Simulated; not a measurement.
```
CELL_PARAMETERS angstrom
2.72580 0.00000 0.00000
0.00000 2.72580 0.00000
0.00000 0.00000 2.72580
ATOMIC_POSITIONS crystal
C 0.00000 0.50000 0.50000
C 0.50000 0.00000 0.50000
C 0.50000 0.50000 0.00000
```

Space group Pm-3m; a generated structure, not necessarily the stable one.

All numbers below come from Kohn-Sham DFT of a periodic cell, BLYP, built-in PAW.

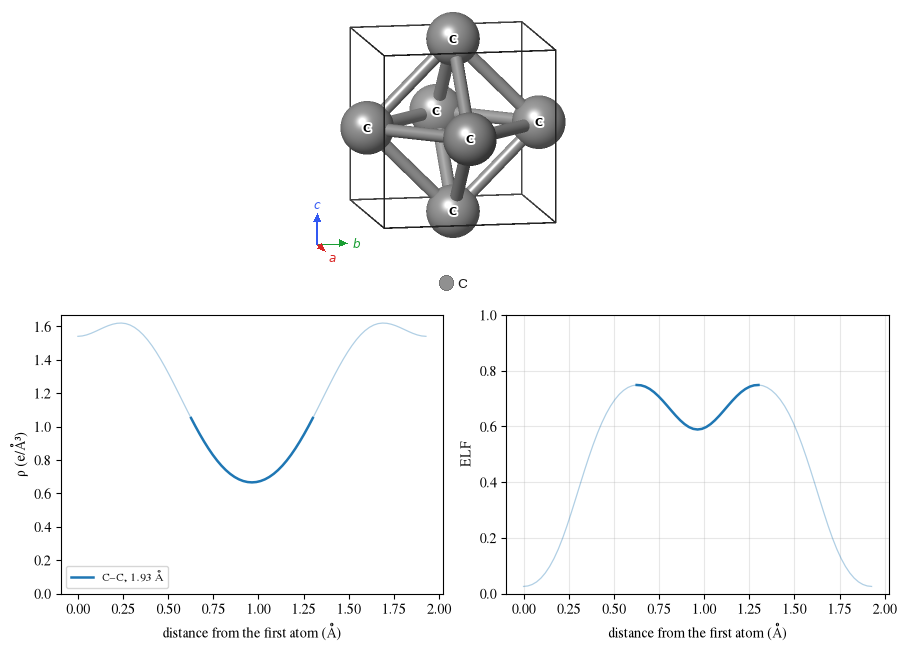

C. Valence charge density (pseudo) and ELF along straight lines between neighbouring atoms. Thin, pale parts lie inside the atomic spheres. The structure is drawn too.

Core electrons are frozen (PAW), and the valence fields are smoothed inside the atomic spheres.

Q: What can be read from the curves?

A: C–C (1.93 Å): the density is about 0.67 e/Å³ at the midpoint; the ELF peaks at about 0.75 between the atoms.

Cost: the BLYP cell relaxation behind this (3 atoms in its input) took 3 s of wall time on 2 threads of Arm Neoverse V2, with a peak memory of 0.27 GiB. The host was shared, so the time is rough. The program was a development build.
